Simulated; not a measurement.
# AlN (P6_3mc):N_i (6-fold void), thermodynamic levels from a 72-atom cell

Charge states of N_i (6-fold void) in AlN (P6_3mc), set against the band edges. Model: a cell of 72 host atoms with 1 N put in.

Calculated with an electronic-structure code; place-levels on r2SCAN runs: charge-transition levels and formation energies with image-charge correction and potential alignment at the atomic sites; PAW set soft_1.

## 1. Set-up

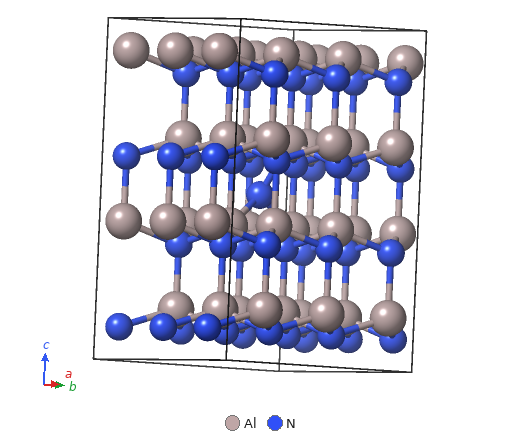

The starting structure, seen slightly off an axis (aluminium light grey, nitrogen blue). Some periodic images of atoms are drawn too.

The cell holds 73 atoms: 36 Al and 37 N. Cell: a = 9.320 Å, b = 9.320 Å, c = 9.956 Å, α = 90.0°, β = 90.0°, γ = 120.0°. It derives from AlN (space group P6_3mc). Nearest the centre at fractional (0.768, 0.717, 0.095): N73 at 0.00 Å, N71 at 1.82 Å, Al65 at 1.82 Å, Al62 at 1.82 Å, N60 at 1.82 Å, Al70 at 1.82 Å, N68 at 1.82 Å, N39 at 2.78 Å.

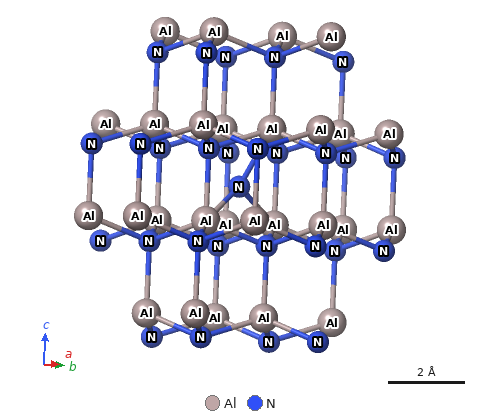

The atoms within 5 Å of the centre.

Structure file:

```xyz
73
Lattice="9.3196 0.0000 0.0000 -4.6598 8.0710 0.0000 0.0000 0.0000 9.9565" Properties=species:S:1:pos:R:3 pbc="T T T"
Al    1.5533    0.8968    2.4852
Al    0.0000    1.7936    4.9743
N     1.5533    0.8968    4.3848
N     0.0000    1.7936    1.8957
Al    1.5533    0.8968    7.4634
Al    0.0000    1.7936    9.9525
N     1.5533    0.8968    9.3631
N     0.0000    1.7936    6.8739
Al    0.0000    3.5871    2.4852
Al   -1.5533    4.4839    4.9743
N     0.0000    3.5871    4.3848
N    -1.5533    4.4839    1.8957
Al    0.0000    3.5871    7.4634
Al   -1.5533    4.4839    9.9525
N     0.0000    3.5871    9.3631
N    -1.5533    4.4839    6.8739
Al   -1.5533    6.2774    2.4852
Al   -3.1065    7.1742    4.9743
N    -1.5533    6.2774    4.3848
N    -3.1065    7.1742    1.8957
Al   -1.5533    6.2774    7.4634
Al   -3.1065    7.1742    9.9525
N    -1.5533    6.2774    9.3631
N    -3.1065    7.1742    6.8739
Al    4.6598    0.8968    2.4852
Al    3.1065    1.7936    4.9743
N     4.6598    0.8968    4.3848
N     3.1065    1.7936    1.8957
Al    4.6598    0.8968    7.4634
Al    3.1065    1.7936    9.9525
N     4.6598    0.8968    9.3631
N     3.1065    1.7936    6.8739
Al    3.1065    3.5871    2.4852
Al    1.5533    4.4839    4.9743
N     3.1065    3.5871    4.3848
N     1.5533    4.4839    1.8957
Al    3.1065    3.5871    7.4634
Al    1.5533    4.4839    9.9525
N     3.1065    3.5871    9.3631
N     1.5533    4.4839    6.8739
Al    1.5533    6.2774    2.4852
Al    0.0000    7.1742    4.9743
N     1.5533    6.2774    4.3848
N     0.0000    7.1742    1.8957
Al    1.5533    6.2774    7.4634
Al    0.0000    7.1742    9.9525
N     1.5533    6.2774    9.3631
N     0.0000    7.1742    6.8739
Al    7.7663    0.8968    2.4852
Al    6.2130    1.7936    4.9743
N     7.7663    0.8968    4.3848
N     6.2130    1.7936    1.8957
Al    7.7663    0.8968    7.4634
Al    6.2130    1.7936    9.9525
N     7.7663    0.8968    9.3631
N     6.2130    1.7936    6.8739
Al    6.2130    3.5871    2.4852
Al    4.6598    4.4839    4.9743
N     6.2130    3.5871    4.3848
N     4.6598    4.4839    1.8957
Al    6.2130    3.5871    7.4634
Al    4.6598    4.4839    9.9525
N     6.2130    3.5871    9.3631
N     4.6598    4.4839    6.8739
Al    4.6598    6.2774    2.4852
Al    3.1065    7.1742    4.9743
N     4.6598    6.2774    4.3848
N     3.1065    7.1742    1.8957
Al    4.6598    6.2774    7.4634
Al    3.1065    7.1742    9.9525
N     4.6598    6.2774    9.3631
N     3.1065    7.1742    6.8739
N     3.8169    5.7908    0.9459
```

Screening for the image-charge correction: ε∞ = (4.49, 4.49, 4.72), ε0 = (8.15, 8.15, 9.65), computed on the host (DFPT, PBEsol, on the r2SCAN cell), and a cell off the functional's own equilibrium shifts the ionic part.

The cell's shortest repeat is 9.3 Å.

## 2. The runs of each charge state

Levels follow from differences of total energies between charge states, each relaxed by itself.

Each atom starts 0.05 Å or so off its site in a random direction: a symmetric start keeps its symmetry, and would miss off-centre moves and Jahn–Teller distortions. Forces are taken at one point at (¼, ¼, ¼). The cell holds 3 electrons more than the neutral one, with a uniform background that keeps it neutral on the whole.

The sampling was tested on the host first: at the k-points planned (1x1x1 shifted 0.25 0.25 0.25) its energy lies -0.014 eV an atom from the dense-mesh value, under the bound of 0.02 eV set for this test; that bounds the host's error, not the defect's.

One state's input; the others differ in charge, spin, start and seed, and in occupations where the table says so.

qm3.relax/input.yaml

```yaml
crystal:
  lattice:
    - [3.10652185, 3.0e-08, 0.0]
    - [-1.55326095, 2.69032682, 0.0]
    - [0.0, 0.0, 4.97823886]
  atoms:
    - { symbol: Al, position: [0.66666667, 0.33333333, 0.49920333] }
    - { symbol: Al, position: [0.33333333, 0.66666667, 0.99920333] }
    - { symbol: "N", position: [0.66666667, 0.33333333, 0.88079667] }
    - { symbol: "N", position: [0.33333333, 0.66666667, 0.38079667] }
  supercell: [3, 3, 2]
  defects:
    - { interstitial: { symbol: "N", position: [0.768304, 0.717485, 0.095] } }
total_charge: -3
basis:
  ecutwfc: 500
  xc_grid: 2
hamiltonian:
  xc: r2scan
  pseudopotentials: { kind: paw, paw: { folder: soft_1 } }
kpoints:
  mp_grid: { grid: [1, 1, 1], shift: [0.25, 0.25, 0.25] }
scf:
  occupations: { method: fixed }
  max_iter: 80
output:
  forces: true
  charged_corrections: { epsilon: [4.49, 4.49, 4.72], static_epsilon: [8.15, 8.15, 9.65] }
relax:
  f_tol: 0.02
  max_steps: 80
  random_displacement: { amplitude: 0.05, seed: 4077 }
checkpoint:
  write: "../qm3.relax.run"
  compress: false
  write_wavefunctions: true
  write_every: 100000
```

Run with:

```bash
dft run input.yaml --threads 4 --pin off --max-ram 15073MiB --backend cpu --events-out ev --progress --plain --runs-dir out
```

Defect states can disperse in a cell of this size, so the energy is taken again at a 2×2×2 shifted mesh, on the relaxed structure.

The run of this state that the levels use, under r2SCAN:

qm3.point/input.yaml

```yaml
crystal:
  checkpoint: "../qm3.relax.run"
  host: checkpoint
total_charge: -3
basis:
  ecutwfc: 500
  xc_grid: 2
hamiltonian:
  xc: r2scan
  pseudopotentials: { kind: paw, paw: { folder: soft_1 } }
kpoints:
  mp_grid: { grid: [2, 2, 2], shift: [0.5, 0.5, 0.5] }
scf:
  occupations: { method: fermi_dirac, width: 0.01 }
  max_iter: 80
output:
  forces: true
  eigenvalues: true
  charged_corrections:
    epsilon: [4.49, 4.49, 4.72]
    static_epsilon: [8.15, 8.15, 9.65]
    defect_position: [0.768304, 0.717485, 0.095]
  eigenstates: { localisation: true }
  populations: true
checkpoint:
  read: "../qm3.relax.run"
  write: "../qm3.point.run"
  compress: false
  write_wavefunctions: false
  write_every: 100000
```

Relaxations under r2SCAN at one point at (¼, ¼, ¼); times on 4 threads of Arm Neoverse V1, shared host:

| charge | moment (μB) | occupations | outcome | steps | largest displacement against the far atoms (Å) | time |
| --- | --- | --- | --- | --- | --- | --- |
| −3 | 0 | fixed | converged | 8 | 0.83 | 2 min |
| −3 | 2 | fixed | converged | 14 | 0.59 | 6.8 min |
| −2 | 1 | fixed | converged | 11 | 0.59 | 5.2 min |
| −1 | 0 | fixed | converged | 11 | 1.11 | 2.3 min |
| −1 | 2 | fixed | converged | 27 | 0.84 | 12 min |
| 0 | 1 | fixed | converged | 15 | 1.17 | 7.1 min |
| +1 | 0 | fixed | converged | 22 | 1.25 | 4.7 min |
| +1 | 2 | fixed | converged | 12 | 1.23 | 5.8 min |

Single points under r2SCAN at a 2×2×2 shifted mesh; times on 4 threads of Arm Neoverse V1, shared host:

| charge | moment (μB) | occupations | outcome | time |
| --- | --- | --- | --- | --- |
| −3 | 0 | fermi-dirac | converged | 79 s |
| −3 | 2 | fermi-dirac | converged | 3 min |
| −2 | 1 | fermi-dirac | converged | 3.2 min |
| −1 | 0 | fermi-dirac | converged | 83 s |
| −1 | 2 | fermi-dirac | converged | 3.5 min |
| 0 | 1 | fermi-dirac | converged | 3.1 min |
| +1 | 0 | fermi-dirac | converged | 84 s |
| +1 | 2 | fermi-dirac | converged | 3 min |

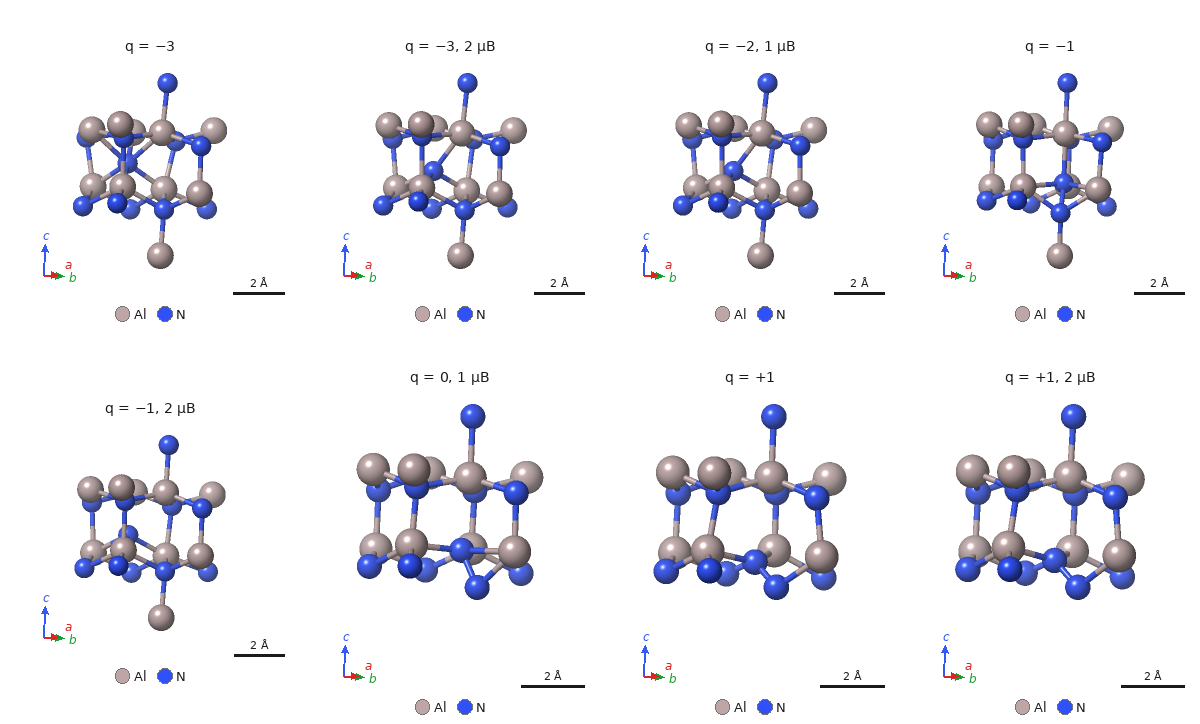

The structures near the centre after relaxation with r2SCAN, by charge.

Distances (Å) from N73 to the nearest atoms after relaxation with r2SCAN:

| charge | moment (μB) | 1. | 2. | 3. | 4. | 5. | 6. |
| --- | --- | --- | --- | --- | --- | --- | --- |
| −3 | 0 | Al 1.90 | Al 1.90 | Al 1.90 | Al 2.06 | Al 2.06 | Al 2.07 |
| −3 | 2 | Al 1.80 | Al 1.80 | Al 1.93 | Al 2.04 | N 2.24 | N 2.32 |
| −2 | 1 | Al 1.80 | Al 1.80 | Al 1.93 | Al 2.04 | N 2.23 | N 2.32 |
| −1 | 0 | N 1.50 | Al 1.75 | Al 1.98 | Al 1.98 | Al 2.03 | N 2.44 |
| −1 | 2 | Al 1.85 | Al 1.89 | Al 1.89 | N 2.25 | N 2.25 | N 2.33 |
| 0 | 1 | N 1.38 | Al 1.84 | Al 1.85 | Al 2.11 | Al 2.34 | N 2.63 |
| +1 | 0 | N 1.28 | Al 1.86 | Al 1.86 | Al 2.55 | N 2.68 | Al 2.69 |
| +1 | 2 | N 1.28 | Al 1.87 | Al 1.87 | Al 2.54 | Al 2.72 | N 2.74 |

[end of part 1 of 3]

[Logs are printed without paths, hosts, clocks, repeated set-up lines and the standing remarks that a program may print on its own settings, such as how far it seeks lower states.]

[Hosts, paths, dates, database ids (printed as entryN), source tags and the programs' standing remarks are cut or masked in the printed files.]

[Where a table of states has a column of steps, it counts the stored structures, which are thinned; the runs took as many ionic steps or more.]

[A defect's name tells the site on which it was built; relaxed atoms can leave that site.]

[For some hosts the program warned that the k-mesh of the response run may be too coarse for force constants and the static dielectric constant; such warnings are not shown here.]
